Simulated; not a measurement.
**Two runs on Al**

System: Al (Im-3m, 1 atom in the cell).
Method of run A: DFT, LDA, PAW with the program's default frozen-core files, scalar-relativistic, no spin polarisation.

Its volume is 0.52 times that of the source entry. Text and figures count atoms from 1; the logs count them from 0 in places.

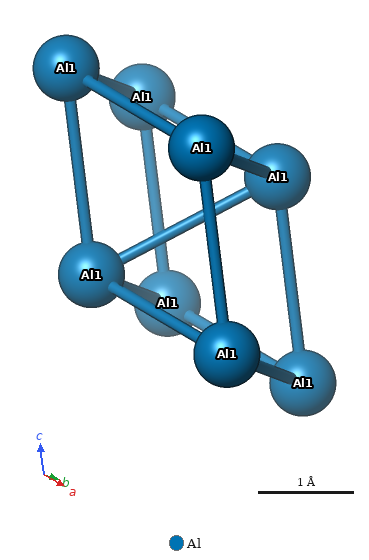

The input geometry (ball-and-stick view of the cell of the calculation, seen at an oblique angle; atoms are numbered from 1 in the order of the input). An atom can appear more than once, as a periodic image. Near neighbours in the periodic cell (some may lie outside the picture): Al has 8 Al at 2.22 Å.

Input, run A:
```yaml
crystal:
  lattice:
    - [-1.282106329, 1.282106329, 1.282106329]
    - [1.282106329, -1.282106329, 1.282106329]
    - [1.282106329, 1.282106329, -1.282106329]
  atoms:
    - { symbol: Al, position: [0.0, 0.0, 0.0] }
kpoints:
  mp_grid: { grid: [19, 19, 19] }
scf:
  occupations: { method: fermi_dirac, width: 0.08 }
hamiltonian:
  xc: lda
  pseudopotentials: { kind: paw }
output:
  forces: true
  stress: true
  eigenvalues: true
  populations: true
```

Command:
```bash
dft run input.yaml --threads 1 --pin off --max-ram 2048MiB --backend cpu --events-out ev --progress --plain --runs-dir out
```

Hardware: 1 thread of Arm Neoverse V1, 24 GiB of memory available, shared host.

Output, shortened to warnings, some set-up lines, iterations and results (run A):
```
Basis set: ecut = 420 eV, 177 PW (Γ)
Symmetry: 48 space group operations
k-points: 220 of 6859
Initial density: superposition of atomic densities (neutral atoms: chi_scale 0, normalization atom), corrected by the library's trained network
[...]
SCF iter   1: F=—  HF=-510.139863 eV  |F-HF|=—  |Δ(HF+E_count)|=         —  Δρ=4.98e-3  dr2=1.23e-3  ethr=1.77e-3  ⟨swp⟩=5.7  Hψ=12542  notcnv=0
SCF iter   2: F=—  HF=-510.140133 eV  |F-HF|=—  |Δ(HF+E_count)|=   2.70e-4  Δρ=2.39e-3  dr2=2.81e-4  ethr=4.10e-5  ⟨swp⟩=1.3  Hψ=3162  notcnv=0  defer=3
SCF iter   3: F=—  HF=-510.140263 eV  |F-HF|=—  |Δ(HF+E_count)|=   1.30e-4  Δρ=2.54e-5  dr2=1.27e-8  ethr=9.36e-6  ⟨swp⟩=1.2  Hψ=1335  notcnv=0  defer=3
SCF iter   4: F=—  HF=-510.140263 eV  |F-HF|=—  |Δ(HF+E_count)|=   9.06e-8  Δρ=3.53e-6  dr2=3.48e-10  ethr=4.22e-10  ⟨swp⟩=2.7  Hψ=1787  notcnv=0  defer=3
SCF iter   5: F=-510.140263 eV  HF=-510.140263 eV  |F-HF|=1.59e-12  |Δ(HF+E_count)|=  1.62e-10  Δρ=2.95e-7  dr2=3.20e-12  ethr=1.16e-11  ⟨swp⟩=2.0  Hψ=1581  notcnv=0  defer=3
SCF iter   6: F=-510.140263 eV  HF=-510.140263 eV  |F-HF|=1.71e-13  |Δ(HF+E_count)|=  1.48e-12  Δρ=6.65e-9  dr2=1.47e-15  ethr=1.00e-12  ⟨swp⟩=2.9  Hψ=6489  notcnv=0
SCF 1 converged in 6 iterations: F = -510.140263 eV  dr2 = 1.47e-15
SCF converged after 6 iterations
Free energy (F): -510.140263 eV
Harris-Foulkes:  -510.140263 eV  (|F-HF|=1.71e-13)
Internal energy: -510.134971 eV  (E = F + TS)
E sigma→0 (E₀):  -510.137617 eV
Entropy (-TS):   -0.005292 eV (-5.292 meV/atom)
Fermi energy:    16.732734 eV
--- Per-component energies (eV) ---
  E_band       = 30.762215
  E_kinetic    = 36.884124
  E_local      = 19.887592  (includes V_loc(G=0)·N_el)
  E_nonlocal   = 14.641004
  E_hartree    = 0.489017
  E_xc         = -44.681065
  E_vxc        = -35.804345  (∫ρ·V_xc dr)
  E_paw        = -445.446857  (= ΣΔE_a)
  E_vpaw       = -5.824187  (= ΣTr[D̂ρ^β])
  E_aug_tail   = -0.000006  (compensation charges beyond the density's cutoff)
  E_ewald      = -91.964495
  E_core_change = 0.055717  (= ΣΔE_core)
  E_smearing   = -0.005292  (= −TS)
  E_closure    = 0.000000  (closes the sum)
  Σ components = -510.140263   (vs F -510.140263, Δ=0.00e0)
--- Forces (eV/Å), atoms counted from 1 ---
  atom   1  Al    -0.00000000    -0.00000000     0.00000000
  max |Σ_I F_I| component: 8.99e-34 eV/Å
--- Stress (GPa, compression-positive) ---
      190.340918       0.000000       0.000000
       -0.000000     190.340918       0.000000
        0.000000       0.000000     190.340918
  P = ⅓ Tr σ = 190.3409 GPa (1903.409 kbar)
--- Löwdin populations: 1 site ---
  site symbol       q [e]
     0     Al      2.9175
  spilling = 0.027496 (of n_electrons = 3.000000)
```

For run B the input was changed thus:
```diff
-  mp_grid: { grid: [19, 19, 19] }
+  mp_grid: { grid: [19, 18, 20] }
+  max_iter: 50
```

What does this change do to the results?

The free energy of run B is 0.21 meV per atom lower, which comes mainly from the change of mesh; a solver setting shouldn't move a converged energy. The number of SCF iterations is the same. The irreducible k-points go from 220 to 3422.

Output, shortened to warnings, some set-up lines, iterations and results (run B):
```
Warning: crystal.symmetry: narrowed to the stabiliser of the k-point mesh — unitary ops 48 → 2; excluded 46 operations that carry a point of the 19×18×20 mesh (shift [0, 0, 0]) off the mesh (the run samples exactly the mesh kpoints.mp_grid names, as under crystal.symmetry.detect: false, and its converged state has the mesh's symmetry, not the crystal's; ε∞, the Born charges and the force …
Basis set: ecut = 420 eV, 177 PW (Γ)
Symmetry: 2 space group operations
k-points: 3422 of 6840
Initial density: superposition of atomic densities (neutral atoms: chi_scale 0, normalization atom), corrected by the library's trained network
[...]
SCF iter   1: F=—  HF=-510.140061 eV  |F-HF|=—  |Δ(HF+E_count)|=         —  Δρ=4.97e-3  dr2=1.23e-3  ethr=1.77e-3  ⟨swp⟩=5.8  Hψ=199186  notcnv=0  defer=1
SCF iter   2: F=—  HF=-510.140339 eV  |F-HF|=—  |Δ(HF+E_count)|=   2.78e-4  Δρ=2.39e-3  dr2=2.80e-4  ethr=4.09e-5  ⟨swp⟩=1.3  Hψ=49150  notcnv=0  defer=26
SCF iter   3: F=—  HF=-510.140472 eV  |F-HF|=—  |Δ(HF+E_count)|=   1.33e-4  Δρ=2.60e-5  dr2=1.37e-8  ethr=9.34e-6  ⟨swp⟩=1.2  Hψ=20613  notcnv=0  defer=26
SCF iter   4: F=—  HF=-510.140472 eV  |F-HF|=—  |Δ(HF+E_count)|=   2.11e-8  Δρ=3.56e-6  dr2=3.48e-10  ethr=4.57e-10  ⟨swp⟩=2.7  Hψ=27913  notcnv=0  defer=26
SCF iter   5: F=-510.140472 eV  HF=-510.140472 eV  |F-HF|=1.53e-12  |Δ(HF+E_count)|=  1.33e-10  Δρ=2.82e-7  dr2=3.01e-12  ethr=1.16e-11  ⟨swp⟩=2.1  Hψ=24683  notcnv=0  …
SCF iter   6: F=-510.140472 eV  HF=-510.140472 eV  |F-HF|=5.68e-14  |Δ(HF+E_count)|=  1.36e-12  Δρ=6.49e-9  dr2=1.32e-15  ethr=1.00e-12  ⟨swp⟩=2.8  Hψ=101175  notcnv=0
SCF 1 converged in 6 iterations: F = -510.140472 eV  dr2 = 1.32e-15
SCF converged after 6 iterations
Free energy (F): -510.140472 eV
Harris-Foulkes:  -510.140472 eV  (|F-HF|=5.68e-14)
Internal energy: -510.135463 eV  (E = F + TS)
E sigma→0 (E₀):  -510.137967 eV
Entropy (-TS):   -0.005009 eV (-5.009 meV/atom)
Fermi energy:    16.716119 eV
--- Per-component energies (eV) ---
  E_band       = 30.761427
  E_kinetic    = 36.881714
  E_local      = 19.887779  (includes V_loc(G=0)·N_el)
  E_nonlocal   = 14.642631
  E_hartree    = 0.488915
  E_xc         = -44.681398
  E_vxc        = -35.804594  (∫ρ·V_xc dr)
  E_paw        = -445.446319  (= ΣΔE_a)
  E_vpaw       = -5.823926  (= ΣTr[D̂ρ^β])
  E_aug_tail   = -0.000006  (compensation charges beyond the density's cutoff)
  E_ewald      = -91.964495
  E_core_change = 0.055717  (= ΣΔE_core)
  E_smearing   = -0.005009  (= −TS)
  E_closure    = 0.000000  (closes the sum)
  Σ components = -510.140472   (vs F -510.140472, Δ=0.00e0)
--- Forces (eV/Å), atoms counted from 1 ---
  atom   1  Al     0.00000000     0.00000000     0.00000000
  max |Σ_I F_I| component: 0.00e0 eV/Å
--- Stress (GPa, compression-positive) ---
      190.449485       0.199864      -0.229056
        0.199864     190.024906      -0.002791
       -0.229056      -0.002791     190.553307
  P = ⅓ Tr σ = 190.3426 GPa (1903.426 kbar)
--- Löwdin populations: 1 site ---
  site symbol       q [e]
     0     Al      2.9166
  spilling = 0.027812 (of n_electrons = 3.000000)
```

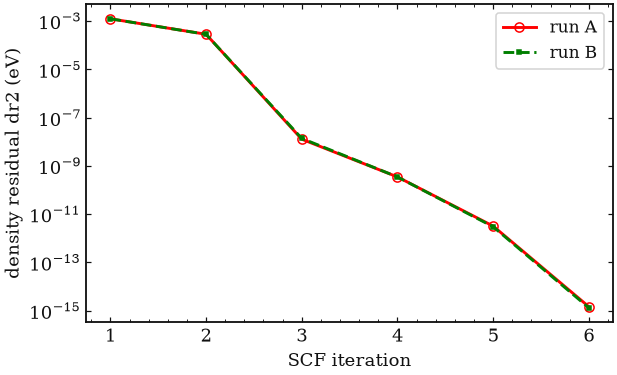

Convergence of the two runs: density residual dr2 against the SCF iteration. Run A takes 6 iterations in all, and run B takes 6.

The two runs side by side:

```csv
quantity,run A,run B
outcome,converged,converged
free energy per atom (eV),−510.1403,−510.1405
"energy per atom, smearing taken to zero (eV)",−510.1376,−510.1380
pressure (GPa),190.34,190.34
largest force (eV/Å),0.000,0.000
SCF iterations,6,6
irreducible k-points,220,3422
plane waves at Γ,177,177
wall time (shared host),1.7 s,24 s
```

For run A: The cell is under a pressure of 190 GPa at this level, so it is not at its equilibrium volume. For run B: A setting was made wrong on purpose: a mesh that breaks the symmetry (`kpoints.mp_grid.grid`). It hardly changed the energy here: the run converged to that of the sound run within 1 meV per atom. Warnings: the k-point mesh lowers the symmetry that the run can use.
